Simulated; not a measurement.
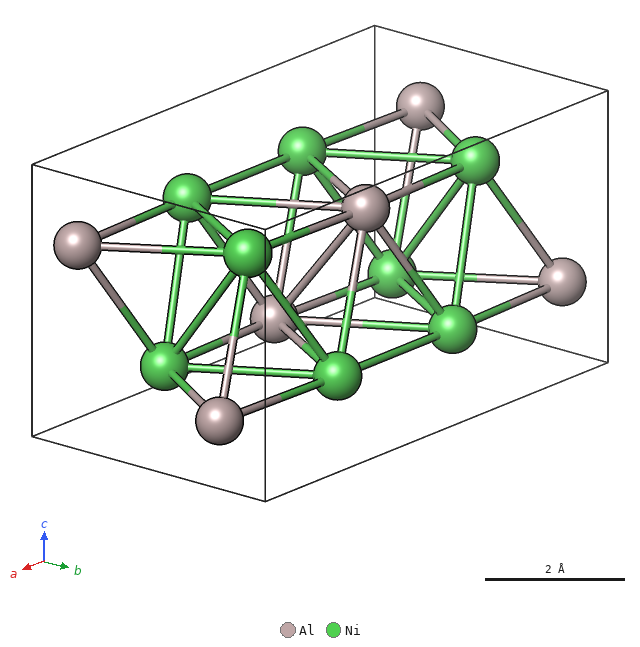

Normal modes of crystalline AlNi2 (a generated structure), space group Cmcm (No. 63), at the zone centre. The picture is a ball-and-stick view of the conventional cell (2 times the calculation's cell), seen from a free direction. Lengths and directions refer to the drawn axes.

Level of theory: DFT PBE, scalar-relativistic, plane waves, PAW.

The input:
```yaml
crystal:
  lattice:
    - [3.8686887517, -2.1840421623, 0.0]
    - [3.8686887517, 2.1840421623, 0.0]
    - [0.0, 0.0, 4.1635543875]
  atoms:
    - { symbol: Al, position: [0.1960321805, 0.8039678195, 0.25] }
    - { symbol: Al, position: [0.8039678195, 0.1960321805, 0.75] }
    - { symbol: Ni, position: [0.5103085192, 0.1538734612, 0.25] }
    - { symbol: Ni, position: [0.8461265388, 0.4896914808, 0.25] }
    - { symbol: Ni, position: [0.1538734612, 0.5103085192, 0.75] }
    - { symbol: Ni, position: [0.4896914808, 0.8461265388, 0.75] }
basis:
  ecutwfc: 420
kpoints:
  mp_grid: { grid: [10, 10, 10] }
hamiltonian:
  xc: pbe
scf:
  occupations: { method: fermi_dirac, width: 0.15 }
output:
  eigenvalues: true
phonons:
  method: dfpt
  eigenvectors: true
  qmesh: [2, 2, 2]
  temperatures: { t_max: 1000, t_step: 100 }
  qpath:
    path:
      - [[0.0, 0.0, 0.0], [0.5, 0.5, 0.0], [0.32967727, 0.67032273, 0.0]]
      - [[-0.32967727, 0.32967727, 0.0], [0.0, 0.0, 0.0], [0.0, 0.0, 0.5], [-0.32967727, 0.32967727, 0.5]]
      - [[0.32967727, 0.67032273, 0.5], [0.5, 0.5, 0.5], [0.5, 0.5, 0.0]]
      - [[0.0, 0.0, 0.0], [0.0, 0.5, 0.0], [0.0, 0.5, 0.5], [0.0, 0.0, 0.5], [0.5, 0.5, 0.5]]
    npoints: 8
```

Command:
```bash
dft run input.yaml --threads 4 --pin off --max-ram 8192MiB --backend cpu --events-out ev --progress --plain --runs-dir out
```

The frequencies depend somewhat on the k-mesh and the smearing.

Question: Give the spectrum at this point.

Answer: The calculation's cell holds 6 atoms, so there are 15 optical modes, in 15 levels. The optical modes span 3B₁g + 3A_g + A_u + B₂g + 2B₂u + 2B₃g + 2B₃u + B₁u. No level is unstable.

| level | symmetry | frequency (cm⁻¹) | activity |
| --- | --- | --- | --- |
| 1 | B₁g | 139 | Raman-active |
| 2 | A_g | 147 | Raman-active |
| 3 | A_u | 163 | silent |
| 4 | B₂g | 191 | Raman-active |
| 5 | B₁g | 195 | Raman-active |
| 6 | B₂u | 210 | infrared-active |
| 7 | B₃g | 211 | Raman-active |
| 8 | A_g | 224 | Raman-active |
| 9 | B₃u | 226 | infrared-active |
| 10 | B₁u | 269 | infrared-active |
| 11 | B₂u | 277 | infrared-active |
| 12 | B₁g | 293 | Raman-active |
| 13 | B₃u | 320 | infrared-active |
| 14 | A_g | 344 | Raman-active |
| 15 | B₃g | 366 | Raman-active |

In this calculation the crystal has no gap, so free carriers would screen its infrared response.

The displacement patterns, 6 of the levels:

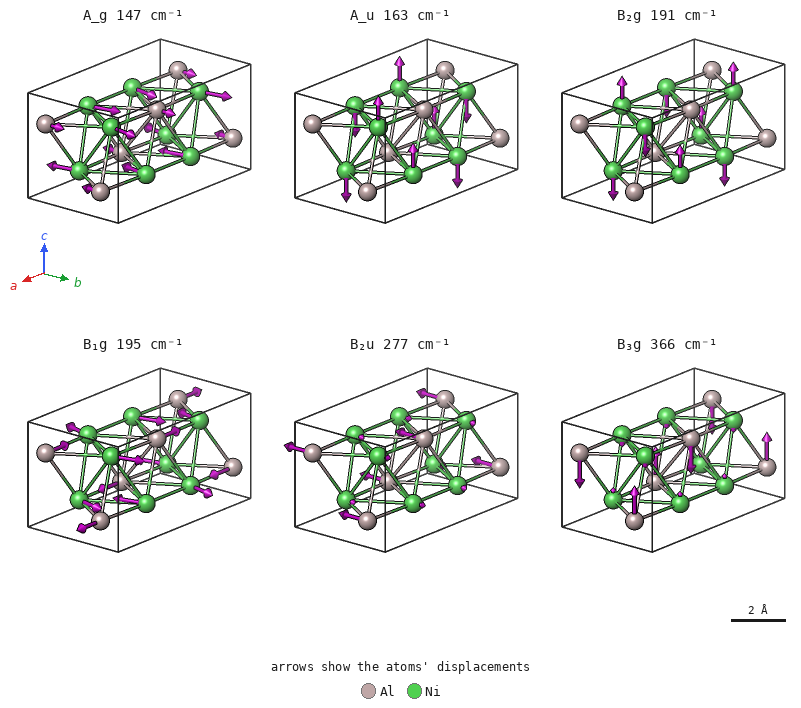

Timing: the PBE phonon run behind this took 25 min on 4 threads of Arm Neoverse V1, with a peak memory of 2.9 GiB. The host was shared, so the time is rough. The program was a development build.
